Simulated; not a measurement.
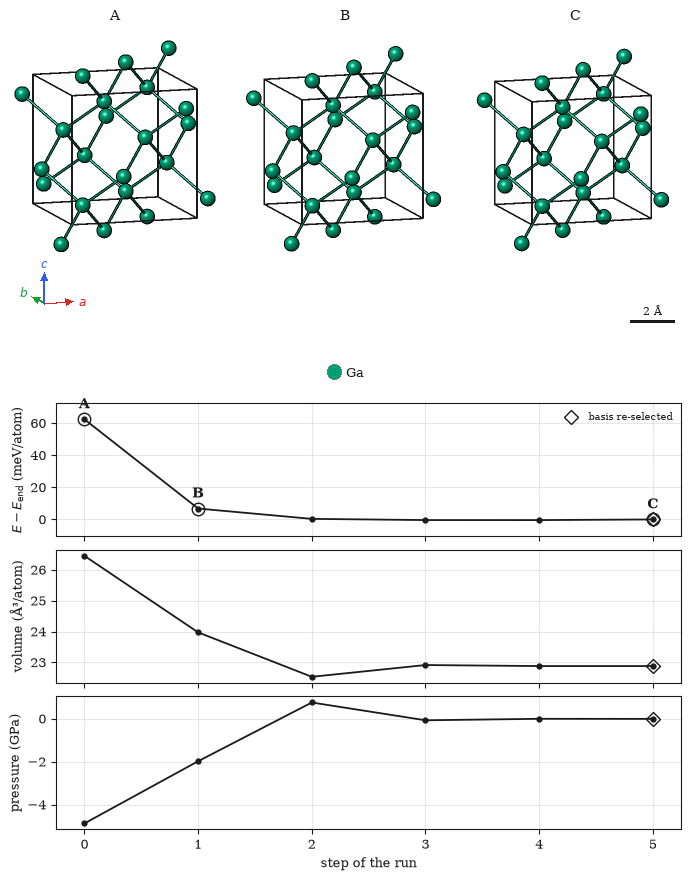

Frames of a relaxation of solid Ga (a generated structure, set up in Fd-3m), marked on the history of the run. The picture is a ball-and-stick view of the conventional cell (4 times the calculation's cell), seen slightly off an axis. Lengths and directions refer to the drawn axes.

Phase: diamond.

Theory: DFT, LDA (PW92), plane waves (420 eV) with PAW, scalar-relativistic. Settings: plane-wave cutoff 420 eV; k-point mesh 9 × 9 × 9; occupations fermi dirac; smearing width 0.1 eV; no spin polarisation; cell and atoms relaxed; force threshold 0.01 eV/Å; at most 60 steps.

Q: What happens along the run?

A: No atom moves by more than 0.005 Å relative to the cell. The drawn cell changes as follows: a = b = c 5.959 → 5.678 Å (−4.7 %); the volume changes by −13.5 %. Some distances before and after: Ga–Ga 2.580 → 2.459 Å. The space group stays Fd-3m (No. 227). The energy falls by 62.4 meV per atom in 4 accepted moves (5 points after the start). All forces vanish by symmetry, so only the cell relaxes. Pressure: −4.88 GPa at the start and −0.01 GPa at the end. At 1 point the geometry stayed and the basis and grid were re-selected for the new cell (energy shift of 0.4 meV per atom at most each time). The program noted that a PAW file was made for another functional than the run's. Cost: 3.5 s on 2 threads of Arm Neoverse V2, with other jobs on the host, peak memory 0.32 GiB. Energy changes below include the shifts from bases selected anew. From step 0 to 1: volume −9.4 %, energy −55.6 meV per atom. From step 1 to 5: volume −4.6 %, energy −6.8 meV per atom.
